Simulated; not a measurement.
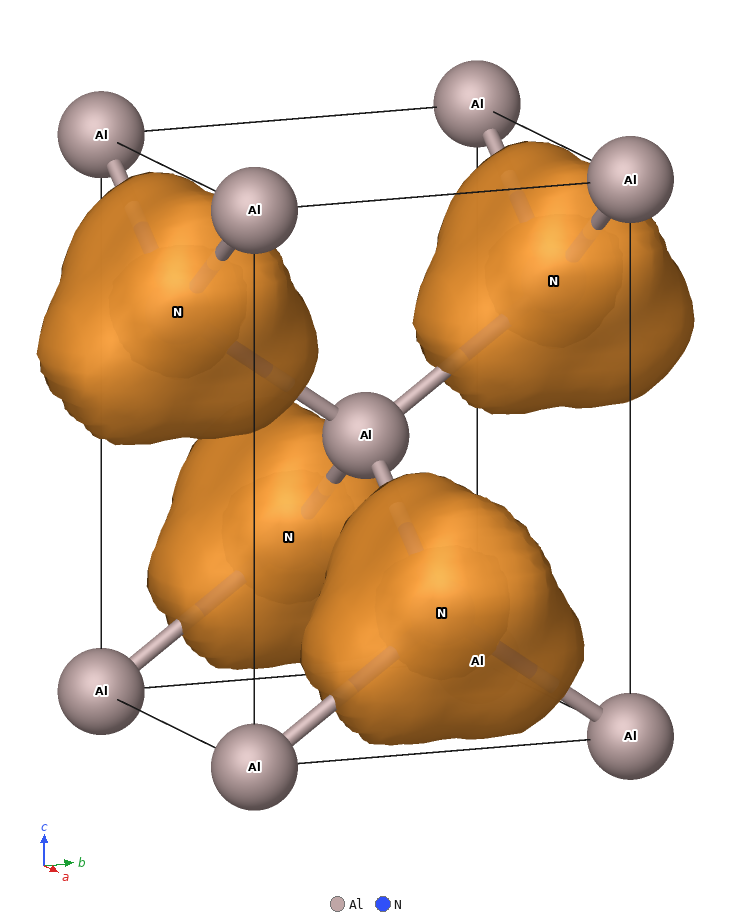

Figure 1: AlN. Isosurface of the ELF at 0.75 (orange), seen slightly off an axis. Only the valence region is drawn (cores and ρ < 0.01 e/Å³ removed). Sticks mark near contacts.

Space group I-4m2; started from the zincblende prototype, which need not be the ambient phase; changed on purpose from its base cell (uniaxial z strain -1.0%); computed pressure about 2 GPa in this cell.

These are results of DFT, r2SCAN, plane waves, PAW, not measurements.

In a PAW calculation such maps are meaningful between the atoms, not at the nuclei.

Describe the localisation domains.

Answer. The surface consists of two regions on N in which the atom's valence shell and bonds are merged, counted in one cell of 4 atoms. Any copies at cell faces, edges or corners count once. Along the contacts the grid gives the following. Al–N (1.89 Å): the ELF peaks at about 0.90 in the valence shell of N, 0.8 Å from its nucleus, and is about 0.85 at the midpoint.

Does the calculation make it a metal, or give it a gap?

Answer. It is gapped, with a Kohn–Sham gap of 3.9 eV on the k-point mesh, an upper bound to the gap of this method.

Run time: the r2SCAN single point behind this (2 atoms in its input) needed 2.3 s of wall time on 2 threads of AMD EPYC 7R13 (Zen 3), with a peak memory of 0.49 GiB. Launch command: `dft run input.yaml --threads 2 --pin off --max-ram 29491MiB --backend cpu --events-out ev --progress --plain --runs-dir out`. The host was shared with other jobs. The program was a development build.
